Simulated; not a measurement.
Run report: LaH₃, phonon calculation (part 1 of 2)

System: LaH₃ (Fm-3m, 4 atoms in the cell).
Method: DFT PBEsol, scalar-relativistic, plane waves, PAW, no spin polarisation.

The structure was built on a prototype by a generator; it need not be a known phase. It belongs to a series of runs on one base structure; here: phonons by finite displacements. Figures and captions count atoms from 1; the log counts them from 0 in places.

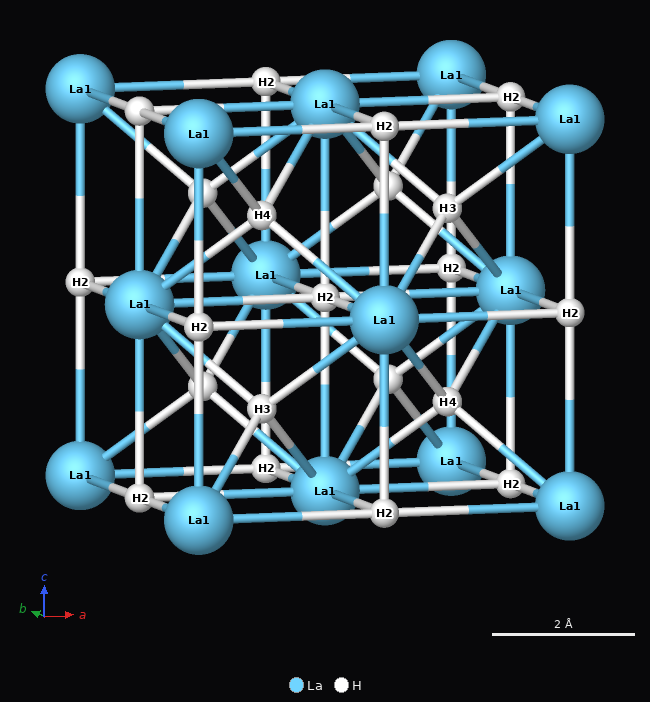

**Figure 1.** The input geometry (ball-and-stick view of the cell 4 times as large as that of the calculation, set on its symmetry axes, seen slightly off an axis; atoms are numbered from 1 in the order of the input).

The input:
```yaml
crystal:
  lattice:
    - [0.0, 2.7506703232, 2.7506703232]
    - [2.7506703232, 0.0, 2.7506703232]
    - [2.7506703232, 2.7506703232, 0.0]
  atoms:
    - { symbol: La, position: [0.0, 0.0, 0.0] }
    - { symbol: H, position: [0.5, 0.5, 0.5] }
    - { symbol: H, position: [0.25, 0.25, 0.25] }
    - { symbol: H, position: [0.75, 0.75, 0.75] }
basis:
  ecutwfc: 420
  ecutrho_ratio: 4
kpoints:
  mp_grid: { grid: [10, 10, 10] }
hamiltonian:
  xc: pbesol
scf:
  occupations: { method: gaussian, width: 0.15 }
output: {}
phonons:
  method: fd
  supercell: [2, 2, 2]
  qpath:
    path:
      - [[0.0, 0.0, 0.0], [0.5, 0.0, 0.5], [0.625, 0.25, 0.625]]
      - [[0.375, 0.375, 0.75], [0.0, 0.0, 0.0], [0.5, 0.5, 0.5], [0.5, 0.25, 0.75], [0.5, 0.0, 0.5]]
    npoints: 6
  temperatures: { t_min: 0, t_max: 1000, t_step: 100 }
```

Run on 4 threads of Arm Neoverse V2, 24 GiB of memory available, shared host.

Launched with:
```bash
dft run input.yaml --threads 4 --pin off --max-ram 8192MiB --backend cpu --events-out ev --progress --plain --runs-dir out
```

Log:
```
Warning: phonons: the dynamical matrix that this run interpolates holds no multipole term above the dipole-dipole one, and a site of this crystal is no centre of inversion, so its interpolated transverse optical and acoustic branches and sound speeds can stay off near Gamma, and the density of states and the thermodynamics with them. What a run solves at a wave vector of phonons.qpoints, Gamma apart, where the deck admits one, is free of this, and under fd what a larger phonons.supercell samples
Engine: dft, aarch64-unknown-linux-gnu
Pseudopotentials: kind: paw
Pseudopotential: La, paw, valence charge 11, recommended cutoff 420 eV (normal), La.paw
Pseudopotential: H, paw, valence charge 1, recommended cutoff 420 eV (normal), H.paw
Functional definition: PBEsol
  exchange = pbesol_x
  correlation = pbesol_c
Crystal: 32 atoms, lattice volume = 332.993 Å³
Basis set: ecut = 420 eV, 6423 PW (Γ), exchange–correlation on 108×108×108 points (8 copies of the dense FFT grid, shifted against one another)
Bands: 88, of which v1, the nominal top of the filled ones, is band 56 counted from 1 (55 counted from 0)
Symmetry: 384 space group operations
k-points: 10 of 125
Non-local potential: La, projectors of the file, l = 0: 3, l = 1: 2, l = 2: 2, l = 3: 3
Non-local potential: H, projectors of the file, l = 0: 2, l = 1: 1
PAW form: soft (Blöchl's): semilocal exchange-correlation on the pseudo side does not see the compensation charge
PAW frozen core: La, regenerated for the run's functional, and the local potential with it (the file was generated under x = pbe(κ = 0.804, μ = 0.2195149727645171), c = pbe(β = 0.06672455060314922))
PAW one-centre angular grid: La, 590 points (default); XC on 64 Gauss nodes
PAW one-centre angular grid: H, 110 points (default); XC on 64 Gauss nodes
Initial density: handed on by an earlier stage of this run
Initial wavefunctions: those handed on with the density
Functional: x = pbesol(κ = 0.804, μ = 0.12345679012345678), c = pbesol(β = 0.046)
SCF iter   1: F=—  HF=-49685.501809 eV  |F-HF|=—  |Δ(HF+E_count)|=         —  Δρ=6.62e-8  dr2=8.69e-12  ethr=1.00e-12  ⟨swp⟩=3.1  Hψ=2243  notcnv=0  defer=1
preconditioner: auto → Resta (q_TF=auto, 2.275 Å⁻¹)  ε∞=3.8  [insulator: Δε(μ)=0.169 eV  Ē_g=11.888 eV  σ=0.150 eV  W_gap=0.57  n_scr=58 (ndim 8)  ℏωp=19.9 eV  f_vac=0.000  D(μ)=1.14/eV (n_scr^D=0)  ε∞_Penn≈3.8]
SCF iter   2: F=-49685.501809 eV  HF=-49685.501809 eV  |F-HF|=1.46e-11  |Δ(HF+E_count)|=  3.64e-11  Δρ=3.71e-8  dr2=2.70e-12  ethr=1.00e-12  ⟨swp⟩=4.6  Hψ=2131  notcnv=0
SCF 1 converged in 2 iterations: F = -49685.501809 eV  dr2 = 2.70e-12
  greatest PAW one-centre occupation: 0.972 electrons in one spin orbital (limit 2), on the La atom at site 28 (counted from 0), in its partial waves of l = 0
Crystal: 4 atoms, lattice volume = 41.624 Å³
Basis set: ecut = 420 eV, 869 PW (Γ), exchange–correlation on 54×54×54 points (8 copies of the dense FFT grid, shifted against one another)
Bands: 11, of which v1, the nominal top of the filled ones, is band 7 counted from 1 (6 counted from 0)
Symmetry: 48 space group operations
k-points: 47 of 1000
Initial density: read from a saved state, or passed on in memory by an earlier SCF of this step, an earlier step, the calling program or the single point that the run made first
Initial wavefunctions: pseudopotential atomic-orbital guess
iter 1 solved again at ethr=4.62e-8 eV; its pass at ethr=3.10e-3 eV (dr2=6.47e-6 eV) is discarded
SCF iter   1: F=—  HF=-6210.687732 eV  |F-HF|=—  |Δ(HF+E_count)|=         —  Δρ=1.81e-7  dr2=5.99e-12  ethr=4.62e-8  ⟨swp⟩=3.0  Hψ=4146  notcnv=0
eigensolver tolerance schedule: the retry pair's looser diagonalisation over-reported the residual by 1080990.24 of it (diagonalisation noise at an unbounded share of the residual, at the tolerance the schedule requests for it); recorded, not acted on — ethr = c·dr2/N_el stays at c = 1.0e-1
preconditioner: auto → none  [insulator: Δε(μ)=0.169 eV  Ē_g=11.896 eV  σ=0.150 eV  W_gap=0.57  n_scr=8 (ndim 8)  ℏωp=19.9 eV  f_vac=0.000  D(μ)=0.14/eV (n_scr^D=0)  ε∞_Penn≈3.8]
SCF iter   2: F=-6210.687726 eV  HF=-6210.687726 eV  |F-HF|=4.55e-12  |Δ(HF+E_count)|=   5.69e-6  Δρ=1.20e-7  dr2=3.31e-12  ethr=1.00e-12  ⟨swp⟩=4.0  Hψ=1433  notcnv=0
SCF 2 converged in 2 iterations: F = -6210.687726 eV  dr2 = 3.31e-12
  greatest PAW one-centre occupation: 0.972 electrons in one spin orbital (limit 2), on the La atom at site 0 (counted from 0), in its partial waves of l = 0
Symmetry: 8 space group operations
k-points: 18 of 125 (time reversal used)
iter 1 solved again at ethr=8.78e-9 eV; its pass at ethr=3.10e-3 eV (dr2=9.83e-6 eV) is discarded
SCF iter   1: F=—  HF=-49685.501830 eV  |F-HF|=—  |Δ(HF+E_count)|=         —  Δρ=4.87e-5  dr2=1.06e-5  ethr=8.78e-9  ⟨swp⟩=3.0  Hψ=6303  notcnv=0  defer=19
preconditioner: auto → Resta (q_TF=auto, 2.275 Å⁻¹)  ε∞=3.8  [insulator: Δε(μ)=0.169 eV  Ē_g=11.889 eV  σ=0.150 eV  W_gap=0.57  n_scr=58 (ndim 8)  ℏωp=19.9 eV  f_vac=0.000  D(μ)=1.14/eV (n_scr^D=0)  ε∞_Penn≈3.8]
SCF iter   2: F=—  HF=-49685.501782 eV  |F-HF|=—  |Δ(HF+E_count)|=   4.81e-5  Δρ=2.27e-5  dr2=2.10e-6  ethr=8.78e-9  ⟨swp⟩=2.0  Hψ=1588  notcnv=0  defer=19
SCF iter   3: F=—  HF=-49685.501781 eV  |F-HF|=—  |Δ(HF+E_count)|=   6.57e-7  Δρ=2.49e-6  dr2=2.56e-8  ethr=1.88e-9  ⟨swp⟩=2.0  Hψ=1887  notcnv=0  defer=19
SCF iter   4: F=—  HF=-49685.501781 eV  |F-HF|=—  |Δ(HF+E_count)|=   3.11e-9  Δρ=5.08e-7  dr2=5.95e-10  ethr=2.28e-11  ⟨swp⟩=2.4  Hψ=2306  notcnv=0  defer=19
SCF iter   5: F=—  HF=-49685.501781 eV  |F-HF|=—  |Δ(HF+E_count)|=  5.82e-11  Δρ=7.95e-8  dr2=1.52e-11  ethr=1.00e-12  ⟨swp⟩=2.4  Hψ=1979  notcnv=0  defer=19
SCF iter   6: F=-49685.501781 eV  HF=-49685.501781 eV  |F-HF|=2.91e-11  |Δ(HF+E_count)|=  1.46e-11  Δρ=1.36e-8  dr2=9.08e-13  ethr=1.00e-12  ⟨swp⟩=6.1  Hψ=5789  notcnv=0
SCF 3 converged in 6 iterations: F = -49685.501781 eV  dr2 = 9.08e-13
iter 1 solved again at ethr=4.71e-9 eV; its pass at ethr=3.10e-3 eV (dr2=5.28e-6 eV) is discarded
SCF iter   1: F=—  HF=-49685.501853 eV  |F-HF|=—  |Δ(HF+E_count)|=         —  Δρ=3.49e-5  dr2=5.45e-6  ethr=4.71e-9  ⟨swp⟩=2.2  Hψ=4888  notcnv=0  defer=18
SCF iter   2: F=—  HF=-49685.501806 eV  |F-HF|=—  |Δ(HF+E_count)|=   4.68e-5  Δρ=1.94e-5  dr2=1.54e-6  ethr=4.71e-9  ⟨swp⟩=1.9  Hψ=1465  notcnv=0  defer=18
SCF iter   3: F=—  HF=-49685.501806 eV  |F-HF|=—  |Δ(HF+E_count)|=   4.73e-7  Δρ=2.42e-6  dr2=3.18e-8  ethr=1.38e-9  ⟨swp⟩=2.0  Hψ=1735  notcnv=0  defer=18
SCF iter   4: F=—  HF=-49685.501806 eV  |F-HF|=—  |Δ(HF+E_count)|=   5.76e-9  Δρ=6.93e-7  dr2=1.06e-9  ethr=2.84e-11  ⟨swp⟩=2.4  Hψ=1980  notcnv=0  defer=18
SCF iter   5: F=—  HF=-49685.501806 eV  |F-HF|=—  |Δ(HF+E_count)|=  3.42e-10  Δρ=9.99e-8  dr2=2.12e-11  ethr=1.00e-12  ⟨swp⟩=2.1  Hψ=1945  notcnv=0  defer=18
SCF iter   6: F=-49685.501806 eV  HF=-49685.501806 eV  |F-HF|=7.28e-12  |Δ(HF+E_count)|=  7.28e-12  Δρ=1.47e-8  dr2=5.75e-13  ethr=1.00e-12  ⟨swp⟩=6.4  Hψ=5982  notcnv=0
SCF 4 converged in 6 iterations: F = -49685.501806 eV  dr2 = 5.75e-13
  greatest PAW one-centre occupation: 0.972 electrons in one spin orbital (limit 2), on the La atom at site 16 (counted from 0), in its partial waves of l = 0
Symmetry: 4 space group operations
k-points: 27 of 125 (time reversal used)
iter 1 solved again at ethr=9.63e-9 eV; its pass at ethr=3.10e-3 eV (dr2=1.08e-5 eV) is discarded
SCF iter   1: F=—  HF=-49685.501932 eV  |F-HF|=—  |Δ(HF+E_count)|=         —  Δρ=5.77e-5  dr2=1.18e-5  ethr=9.63e-9  ⟨swp⟩=2.0  Hψ=7288  notcnv=0  defer=27
preconditioner: auto → Resta (q_TF=auto, 2.275 Å⁻¹)  ε∞=3.8  [insulator: Δε(μ)=0.168 eV  Ē_g=11.889 eV  σ=0.150 eV  W_gap=0.57  n_scr=58 (ndim 8)  ℏωp=19.9 eV  f_vac=0.000  D(μ)=1.14/eV (n_scr^D=0)  ε∞_Penn≈3.8]
SCF iter   2: F=—  HF=-49685.501886 eV  |F-HF|=—  |Δ(HF+E_count)|=   4.55e-5  Δρ=3.06e-5  dr2=2.89e-6  ethr=9.63e-9  ⟨swp⟩=2.0  Hψ=2352  notcnv=0  defer=27
SCF iter   3: F=—  HF=-49685.501799 eV  |F-HF|=—  |Δ(HF+E_count)|=   8.75e-5  Δρ=3.93e-6  dr2=7.84e-8  ethr=2.58e-9  ⟨swp⟩=2.0  Hψ=2543  notcnv=0  defer=27
SCF iter   4: F=—  HF=-49685.501799 eV  |F-HF|=—  |Δ(HF+E_count)|=   1.68e-8  Δρ=8.72e-7  dr2=1.83e-9  ethr=7.00e-11  ⟨swp⟩=2.3  Hψ=2720  notcnv=0  defer=27
SCF iter   5: F=—  HF=-49685.501799 eV  |F-HF|=—  |Δ(HF+E_count)|=  3.64e-10  Δρ=1.31e-7  dr2=4.51e-11  ethr=1.64e-12  ⟨swp⟩=3.1  Hψ=3848  notcnv=0  defer=27
SCF iter   6: F=-49685.501799 eV  HF=-49685.501799 eV  |F-HF|=0.00e0  |Δ(HF+E_count)|=    0.00e0  Δρ=2.53e-8  dr2=2.82e-12  ethr=1.00e-12  ⟨swp⟩=6.7  Hψ=9094  notcnv=0
SCF 5 converged in 6 iterations: F = -49685.501799 eV  dr2 = 2.82e-12
  greatest PAW one-centre occupation: 0.972 electrons in one spin orbital (limit 2), on the La atom at site 8 (counted from 0), in its partial waves of l = 0
SCF converged after 2 iterations
Free energy (F): -49685.501809 eV
Harris-Foulkes:  -49685.501809 eV  (|F-HF|=1.46e-11)
Internal energy: -49685.488970 eV  (E = F + TS)
E sigma→0 (E₀):  -49685.495390 eV
Entropy (-TS):   -0.012839 eV (-0.401 meV/atom)
Fermi energy:    11.004734 eV
--- Per-component energies (eV) ---
  E_band       = -326.527999
  E_kinetic    = 1858.887145
  E_local      = -2524.282235  (includes V_loc(G=0)·N_el)
  E_nonlocal   = 815.645351
  E_hartree    = 763.669270
  E_xc         = -1324.583769
  E_vxc        = -1461.950634  (∫ρ·V_xc dr)
  E_paw        = -42646.921053  (= ΣΔE_a)
  E_vpaw       = -542.137887  (= ΣTr[D̂ρ^β])
  E_aug_tail   = -0.028329  (compensation charges beyond the density's cutoff)
  E_ewald      = -6629.231426
  E_core_change = 1.356076  (= ΣΔE_core)
  E_smearing   = -0.012839  (= −TS)
  E_closure    = -0.000000  (closes the sum)
  Σ components = -49685.501809   (vs F -49685.501809, Δ=0.00e0)
```

Cost: the PBEsol phonon run behind this needed 38 s (wall time) on 4 threads of Arm Neoverse V2. The machine was shared with other jobs. The program was a development build.
